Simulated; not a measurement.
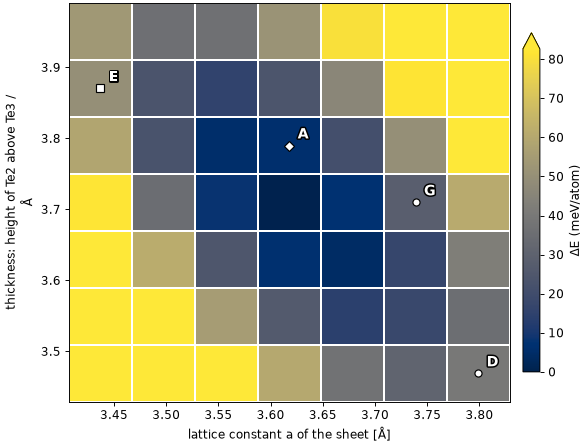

A two-dimensional sheet of TaTe₂ of the 1T type (3 atoms in the cell). The lattice constant and the thickness of a sheet are varied, nothing relaxed. The first coordinate is: lattice constant a of the sheet (both vectors scaled alike); the second: thickness: height of Te2 above Te3, all heights scaled alike. The grid has 7 × 7 points. Points are written as (first, second). Energies: meV/atom, counted from the lowest grid point. Computed with DFT PBE+D3(BJ), scalar-relativistic, plane waves, PAW. Settings: cutoff 420 eV, k-mesh 15×15×1, gaussian smearing 0.1 eV, no spin polarisation.

The picture shows one coloured cell a grid point, one colour for all values above the top of the scale, lettered points.

Q: Is A the lowest point of the computed grid?

A: No. A lies 6 meV/atom above the lowest grid point, which is at (3.618 Å, 3.710 Å).

Q: Rank the lettered points by energy, lowest first.

A: A (6 meV/atom), G (28 meV/atom), D (40 meV/atom), E (50 meV/atom).

Cost: the run behind this (3 atoms in its input) took 11 min (wall time) on one thread of Arm Neoverse V2. The command was `dft run input.yaml --threads 1 --pin off --max-ram 3072MiB --backend cpu --events-out ev --progress --plain --runs-dir out`. The host was shared, so the time is rough. The program was a development build.
